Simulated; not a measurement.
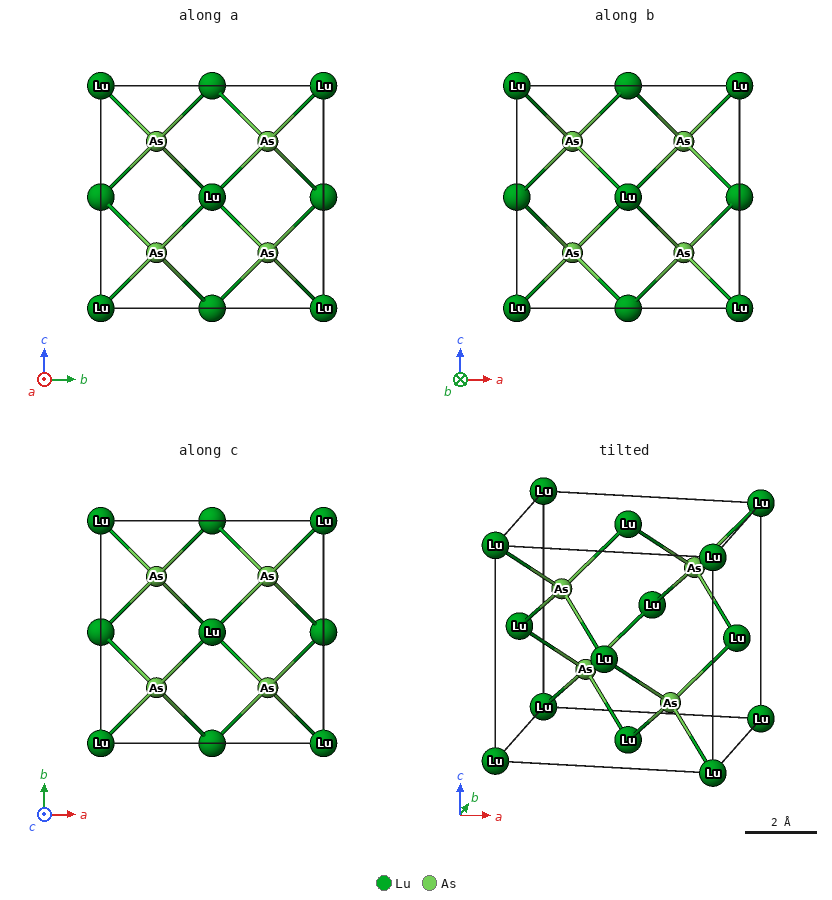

The crystal in a ball-and-stick representation, seen along the a axis, along the b axis, along the c axis and slightly off an axis. One conventional unit cell is framed, with atoms on its boundary repeated.

Lattice parameters: a = 6.311 Å, b = 6.311 Å, c = 6.311 Å, α = 90.00°, β = 90.00°, γ = 90.00°. Put a along x and b in the xy plane.

**Transcribe the picture into a POSCAR file.**

```
Lu As
1.0
     6.311    0.000    0.000
     0.000    6.311    0.000
     0.000    0.000    6.311
Lu As
4 4
Direct
  0.0000 0.0000 0.0000
  0.0000 0.5000 0.5000
  0.5000 0.0000 0.5000
  0.5000 0.5000 0.0000
  0.2500 0.2500 0.7500
  0.2500 0.7500 0.2500
  0.7500 0.2500 0.2500
  0.7500 0.7500 0.7500
```

Origin of the cell: a structure type filled with these elements by a generator (whether the compound takes this form wasn't checked). Earlier steps of the study may have refined or changed the cell and positions. A calculation with the program used it as input.

Time and hardware: the HSE06 single point behind this (2 atoms in its input) took 19 s on 4 threads of Arm Neoverse N1, with a peak memory of 0.9 GiB. The host was shared, so the time is rough. The program was a development build.
